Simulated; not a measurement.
# K3As: the cost of one run

Computed with an electronic-structure code (DFT PBE, scalar-relativistic, plane waves, PAW, unless a step's input says otherwise).

### Step 1. The structure to begin with

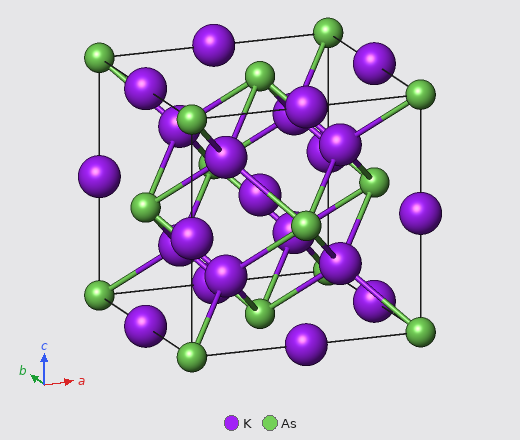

The starting structure, seen slightly off an axis (potassium purple, arsenic green). Atoms on the faces are drawn again on the opposite ones. The cell drawn here is the conventional one.

Structure file:

```cif
data_structure
_symmetry_space_group_name_H-M 'Fm-3m'
_symmetry_Int_Tables_number 225
_cell_length_a 8.5875
_cell_length_b 8.5875
_cell_length_c 8.5875
_cell_angle_alpha 90.000
_cell_angle_beta 90.000
_cell_angle_gamma 90.000
_cell_volume 633.29
loop_
_atom_site_label
_atom_site_type_symbol
_atom_site_symmetry_multiplicity
_atom_site_Wyckoff_symbol
_atom_site_fract_x
_atom_site_fract_y
_atom_site_fract_z
_atom_site_occupancy
K1 K 4 b 0.50000 0.00000 0.00000 1
K2 K 8 c 0.25000 0.75000 0.75000 1
As1 As 4 a 0.00000 0.00000 0.00000 1
```

This is candidate A: anti-BiF3 (D0_3) type (Fm-3m, No. 225).

(A quick probe on a coarse mesh, which set the mesh and smearing, is not shown.)

### Step 3. Full relaxation (candidate A)

Input file input.yaml:

```yaml
crystal:
  lattice:
    - [0.0, 4.2937674456, 4.2937674456]
    - [4.2937674456, 0.0, 4.2937674456]
    - [4.2937674456, 4.2937674456, 0.0]
  atoms:
    - { symbol: K, position: [0.5, 0.5, 0.5] }
    - { symbol: K, position: [0.25, 0.25, 0.25] }
    - { symbol: K, position: [0.75, 0.75, 0.75] }
    - { symbol: As, position: [0.0, 0.0, 0.0] }
basis:
  ecutwfc: 420
kpoints:
  mp_grid: { grid: [10, 10, 10] }
hamiltonian:
  xc: pbe
scf:
  occupations: { method: gaussian, width: 0.1 }
output:
  forces: true
  stress: true
  eigenvalues: true
relax:
  adjacent_minimum: "off"
  f_tol: 0.01
  max_steps: 80
  cell: { stress_tol: 0.05 }
```

Started as:

```sh
$ dft run input.yaml --threads 1 --pin off --max-ram 2560MiB --backend cpu --events-out ev --progress --plain --runs-dir out
```

**Question.** How long does this run take on 1 thread of Intel Xeon Platinum 8259CL at 2.50GHz (Skylake/Cascade Lake), shared host, and how much memory does it need?

About 79 s, with a peak of 0.55 GiB.
